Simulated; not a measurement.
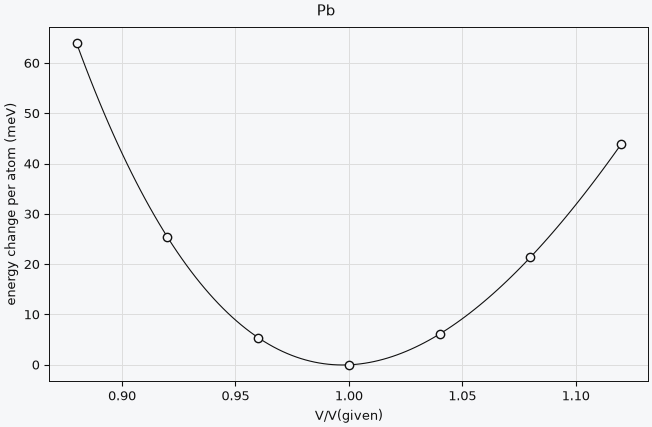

Energy change per atom against V/V(given) for Pb, space group P6_3/mmc (No. 194).

V(given) is 32.86 Å³/atom.

A third-order Birch–Murnaghan fit gives V0 = 32.77 Å³/atom, B0 = 35.5 GPa and B′ = 4.8. The energy change per atom is 63.90 meV at V/V(given) 0.88 and 43.85 meV at 1.12; the lowest computed point is at V/V(given) 1.00 (0.00 meV), and no other minimum shows.

Method: plane-wave DFT, scalar-relativistic PAW made under PBE with cores redone for the functional, no dispersion; the given relaxed cell is scaled uniformly, energy at zero smearing counts from the unscaled cell, pressure at the given Fermi-Dirac smearing is positive in compression. Level: revPBE, no spin polarisation.

wave cutoff 420 eV; smearing width 0.1 eV; k mesh 11×11×3.

Cell as given: a = 3.609 Å, b = 3.609 Å, c = 11.653 Å, α = 90.00°, β = 90.00°, γ = 120.00°; 4 atoms.

Run times: 7 timed runs behind this (revPBE equation of state; inputs of 4 atoms) took 4.2 to 5.3 s of wall time each (median 4.8 s), on 2 threads of Arm Neoverse V1. The hosts were shared with other jobs. The program was a development build.
